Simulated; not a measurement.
System: Al₃InAs₄, space group P-4m2 (No. 115) (cell built by us, not taken from a database).

Structure:
```xyz
8
Lattice="4.1251 0.0000 0.0000 0.0000 4.1251 0.0000 0.0000 0.0000 11.6944" Properties=species:S:1:pos:R:3 pbc="T T T"
Al    0.0000    0.0000    8.6635
Al    2.0625    2.0625    5.8472
Al    0.0000    0.0000    3.0309
In    2.0625    2.0625    0.0000
As    2.0625    0.0000    7.2550
As    0.0000    2.0625    4.4394
As    2.0625    0.0000    1.6458
As    0.0000    2.0625   10.0486
```

Calculation: elastic stress-strain coefficients at zero temperature from small strains of the given cell, Voigt order xx yy zz yz xz xy, Cartesian axes of the cell vectors; plane waves with PAW datasets, Γ-centred k mesh. Level: PBE, no spin polarisation.

- wave cutoff: 420 eV
- k mesh: 8×8×4
- occupations: fixed
- ions: relaxed
- strain amplitude: 0.002

Predict the Young's modulus as a surface whose radius and colour give its value in each direction.

Over all directions E runs from 64 to 110 GPa, a ratio of 1.72. E is 94 GPa along x, 94 GPa along y and 64 GPa along z, and 89 GPa along the body diagonal x + y + z. The Hill averages are K = 62 GPa and G = 35 GPa, Poisson's ratio 0.26; K/G = 1.75.

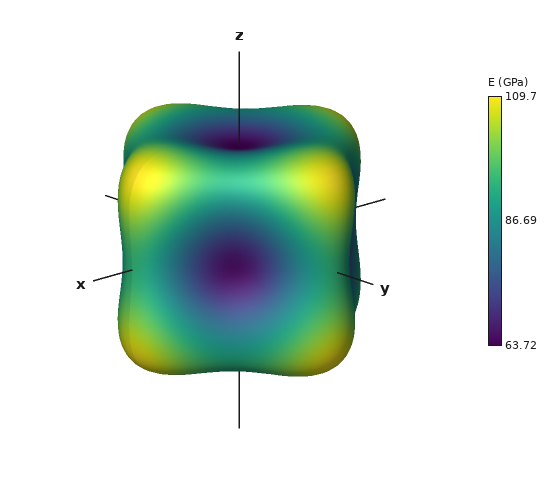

Run time: the PBE elastic-constant run behind this (8 atoms in its input) took 9.5 min of wall time on 4 threads of Intel Xeon Platinum 8375C (Ice Lake), with a peak memory of 1.4 GiB. Command: `dft run input.yaml --threads 4 --pin off --max-ram 8192MiB --backend cpu --events-out ev --progress --plain --runs-dir out`. The host was shared with other jobs. The program was a development build.
